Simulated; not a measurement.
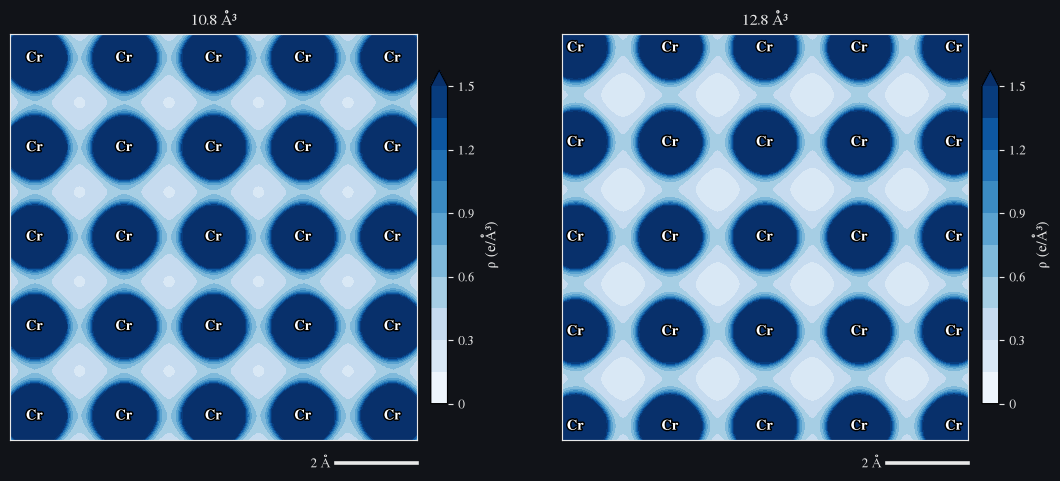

Cr. The valence electron density of cells scaled evenly to different volumes (given per atom above each panel), on the (001) plane of each (indices in the axes of the cell below), at one length scale and on one colour scale.

A generated structure, not necessarily the stable one; the program warned that a starting moment wasn't kept; spin-polarised, but the moments vanished.

All numbers below come from an electronic-structure code, DFT, PBEsol, plane waves (420 eV) with PAW, scalar-relativistic.

Core electrons are frozen (PAW), and the valence fields are smoothed inside the atomic spheres.

The largest cell:

```yaml
crystal:
  lattice:
    - [2.33610, 0.00000, 0.00000]
    - [0.00000, 2.33610, 0.00000]
    - [0.00000, 0.00000, 2.33610]
  atoms:
    - { symbol: Cr, position: [0.00000, 0.00000, 0.00000] }
```

| volume (Å³/atom) | Cr–Cr contact in the plane (Å) | ρ at its midpoint (e/Å³) | 
| --- | --- | --- |
| 10.79 | 2.210 | 0.592 | 
| 12.26 | 2.306 | ? | 
| 12.75 | 2.336 | 0.479 | 

Question: What values belong in the row with question marks?

Answer: Over the known rows ln ρ falls by 1.68 per Å of Cr–Cr distance (the line through the two), which gives 0.504 e/Å³ at 2.306 Å; the calculation gives 0.504 e/Å³.

Cost: 3 timed runs behind this took 2.5 to 4.2 s of wall time each, on 2 threads of Arm Neoverse V2. The hosts were shared with other jobs. The program was a development build.
